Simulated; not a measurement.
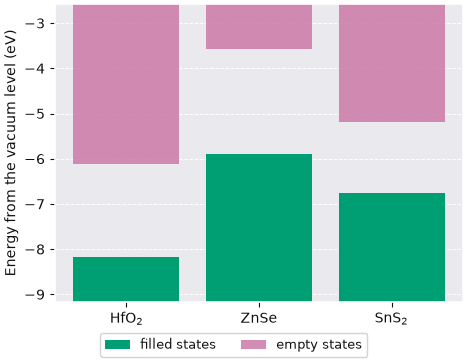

Band edges of slabs and sheets against the vacuum level (both faces alike; atoms relaxed; no spin-orbit coupling; edges read on the k mesh, good to about 0.1 eV). DFT PBE+D3(BJ), scalar-relativistic, plane waves, PAW, no spin polarisation.

The systems: HfO₂ (slab), 3 atoms in the cell, 1H type; ZnSe (slab), 4 atoms in the cell, antiPbO type; SnS₂ (slab), 3 atoms in the cell, 1T type.

Q: Give the ionisation potentials and electron affinities.

A: HfO₂ sheet: ionisation potential 8.18 eV, electron affinity 6.12 eV; ZnSe sheet: ionisation potential 5.90 eV, electron affinity 3.57 eV; SnS₂ sheet: ionisation potential 6.76 eV, electron affinity 5.19 eV.

Q: If ZnSe sheet and HfO₂ sheet were joined without any interface dipole, what line-up would they form?

A: By the vacuum levels alone it would be type III (broken gap): the valence top of ZnSe sheet lies above the conduction bottom of HfO₂ sheet.

Semilocal functionals usually give gaps that are too small.

Wall-clock times: PBE+D3(BJ) cell relaxation (2 runs, 3 to 4 atoms), 20 to 31 s each on 1 to 2 threads; PBE+D3(BJ) single point (3 atoms), 49 s on one thread. They ran on Arm Neoverse V2 or Intel Xeon Platinum 8259CL (Skylake/Cascade Lake). Each time covers all that its run computed. The hosts were shared, and the program was a development build.
